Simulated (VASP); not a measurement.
**Energy of B along an even scaling of the cell**

System: B (Pmmn, 2 atoms in the cell).
Method: Kohn-Sham DFT of a periodic cell, PBE, VASP PAW PBE potentials, recommended, no spin polarisation (VASP 6.6.1).

The 7 runs differ only in the geometry, by an even scaling of the cell at fixed fractional positions. The structure was built on a prototype by a generator; it need not be a known phase.

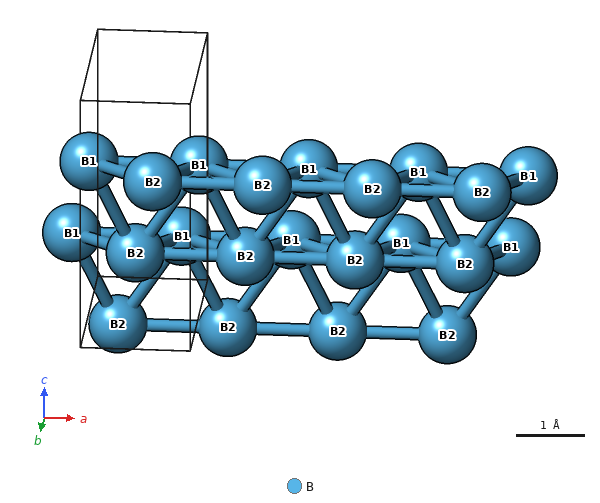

Figure 1. The structure of run 4 (ball-and-stick view of the cell of the calculation, repeated 4 × 2 × 1, seen at an oblique angle; atoms are numbered from 1 in the order of the input).

**INCAR of run 4**
```
PREC = Accurate
ENCUT = 520
EDIFF = 1E-7
ISMEAR = -1
SIGMA = 0.05
LREAL = False
LASPH = True
NELM = 80
ALGO = Normal
ISIF = 2
LWAVE = False
LCHARG = True
GGA = PE
LELF = True
LVHAR = True
NBANDS = 10
```

**KPOINTS of run 4**
```
regular mesh
0
Gamma
  16 9 7
```

**POSCAR of run 4**
```
B
1.0
    1.6245600000      0.0000000000      0.0000000000
    0.0000000000      2.8661500000      0.0000000000
    0.0000000000      0.0000000000      3.9144000000
B
2
Direct
    0.0000000000      0.5000000000      0.6092600000
    0.5000000000      0.0000000000      0.3907400000
```

Command:
```bash
cat potpaw_PBE.64/B/POTCAR > POTCAR
mpirun -np 1 vasp_std > vasp.out
```

Run 5 has the same physical settings and fractional positions; its lattice vectors (Å) are:
```
   1.635319    0.000000    0.000000
   0.000000    2.885132    0.000000
   0.000000    0.000000    3.940324
```

**Results, with one run withheld**

```csv
run,volume per atom (Å³),"free energy per atom, from the lowest run given (meV)",pressure (GPa)
1,8.566,20.66,12.34
2,8.749,9.08,7.89
3,8.931,2.33,3.84
4,9.113,0.00,0.12
5,9.295,?,?
6,9.478,7.15,−6.39
7,9.660,15.96,−9.24
```

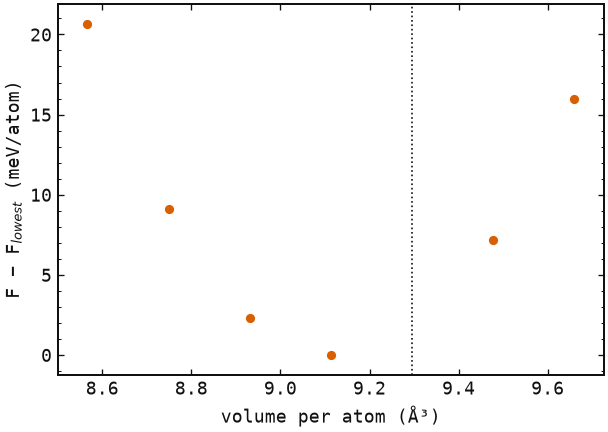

Figure 2. Free energy per atom of the runs given; the dotted line marks run 5.

Fit the runs given and predict run 5.

A cubic polynomial in V^(−2/3) (the Birch–Murnaghan form), fitted to the 6 runs given, misses them by at most 0.01 meV per atom. With x = V^(−2/3) − 0.22994 Å⁻², it reads F = 0.18217 + 401.99 x + 2.1522e+05 x² − 3.3603e+05 x³ (meV per atom). At run 5 it gives 1.70 meV per atom, and the run itself gives 1.72. The slope of the fit gives a pressure −dF/dV of −3.17 GPa there, and the run prints −3.28 GPa. The two needn't agree exactly: the fit is approximate, and the printed stress carries an error of its own. The fit has its minimum at 9.125 Å³ per atom, where V d²F/dV² gives 177 GPa. Cell shape and fractional positions are held, so this is the stiffness under even scaling; the relaxed bulk modulus wasn't computed.

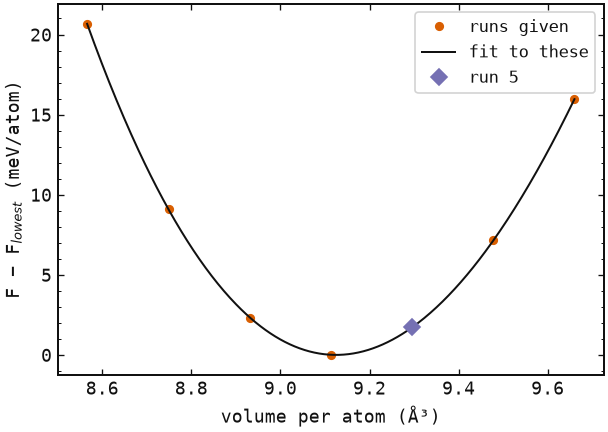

Figure 3. The fit and the withheld run.

**OSZICAR and lines of OUTCAR (run 5)**
```
N       E                     dE             d eps       ncg     rms          rms(c)
DAV:   1     0.306390468952E+01    0.30639E+01   -0.30562E+03  3672   0.516E+02
DAV:   2    -0.128851809281E+02   -0.15949E+02   -0.15624E+02  4854   0.103E+02
DAV:   3    -0.131250459614E+02   -0.23987E+00   -0.23922E+00  4304   0.101E+01
DAV:   4    -0.131254288828E+02   -0.38292E-03   -0.38289E-03  4072   0.461E-01
DAV:   5    -0.131254294488E+02   -0.56599E-06   -0.56585E-06  4134   0.173E-02    0.436E+00
DAV:   6    -0.126207351392E+02    0.50469E+00   -0.46721E-01  3800   0.296E+00    0.248E+00
DAV:   7    -0.124513940537E+02    0.16934E+00   -0.50931E-01  3894   0.311E+00    0.430E-01
DAV:   8    -0.124523758448E+02   -0.98179E-03   -0.10003E-02  3832   0.685E-01    0.503E-02
DAV:   9    -0.124523263866E+02    0.49458E-04   -0.33801E-04  4002   0.106E-01    0.294E-02
DAV:  10    -0.124523601946E+02   -0.33808E-04   -0.61369E-05  3864   0.462E-02    0.642E-03
DAV:  11    -0.124523634965E+02   -0.33019E-05   -0.35386E-06  4102   0.125E-02    0.368E-03
DAV:  12    -0.124523640021E+02   -0.50563E-06   -0.30772E-07  3938   0.359E-03    0.470E-04
DAV:  13    -0.124523639824E+02    0.19698E-07   -0.30360E-09  2054   0.417E-04
   1 F= -.12452364E+02 E0= -.12450819E+02  d E =-.309014E-02
[... from OUTCAR:]
  free energy    TOTEN  =       -12.45236398 eV
  energy without entropy =      -12.44927385  energy(sigma->0) =      -12.45081891
 E-fermi :   4.2256     XC(G=0): -10.2320     alpha+bet :-11.9402
  free  energy   TOTEN  =       -12.4523639824 eV
  energy  without entropy=      -12.4492738463  energy(sigma->0) =      -12.45081891
```

Wall times with 2 atoms in the input: PBE equation of state (5 runs), 8 to 8.5 s each; PBE single point, 8.3 s. They ran on one MPI rank of Intel Xeon 6975P-C (Granite Rapids). This isn't a like-for-like benchmark. The hosts were shared with other jobs.
